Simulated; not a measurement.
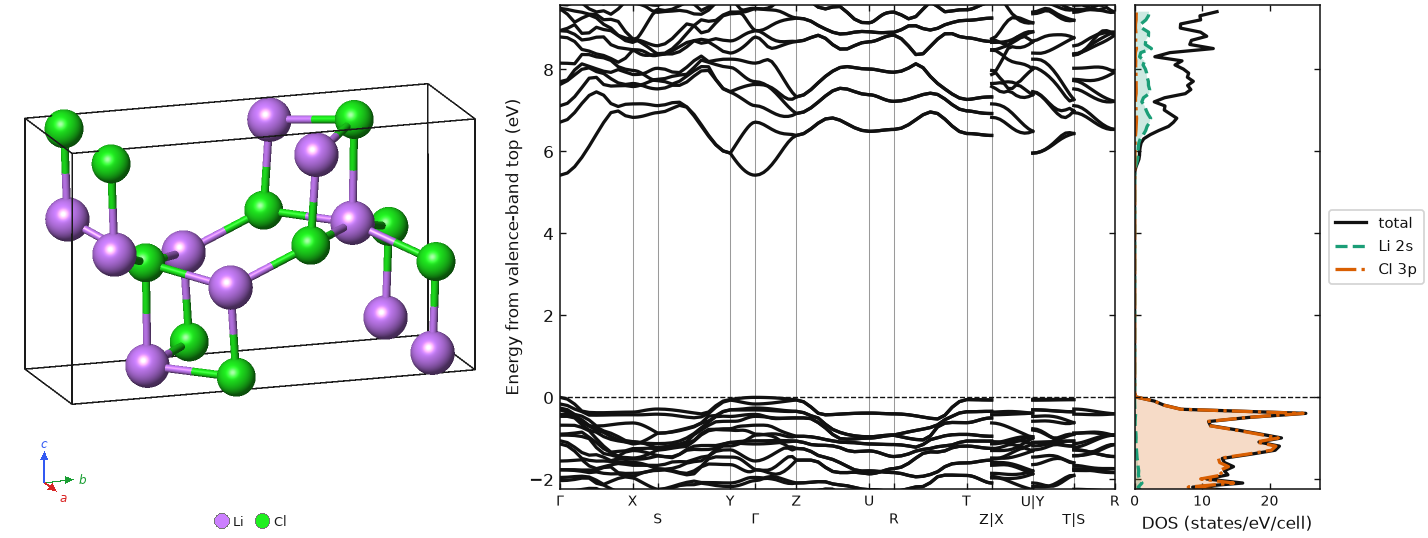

Write a caption that states what the plot shows.

Band structure and density of states of LiCl, space group Pmc2_1 (No. 26), 12 atoms in the cell, beside the structure. Computed with an electronic-structure code: DFT PBE, scalar-relativistic, plane waves, PAW, no spin polarisation, 6×2×4 k mesh, 420 eV cutoff, Gaussian smearing of 0.02 eV. Energies are counted from the top of the valence band. The partial curves are projected on Löwdin-orthogonalised atomic shells; they sum to less than the total at higher energies, where shells without a projector contribute.

The bands leave a gap. The gap along this path is 5.42 eV and direct: both edges lie at Γ. The top valence level at Γ is a single band, not degenerate (spin aside). The next level lies only 0.16 eV lower. The top valence band spans 0.5 eV and the lowest conduction band 1.7 eV. The direct gaps are 6.49 eV at T, 5.42 eV at Γ and 6.94 eV at R.

The structure is an invented one, so it need not be a known or stable phase.

The PBE single point behind this (12 atoms in its input) took 3.3 min of wall time on one thread of Arm Neoverse V1, with a peak memory of 1.1 GiB. The host was shared, so the time is rough. The program was a development build.
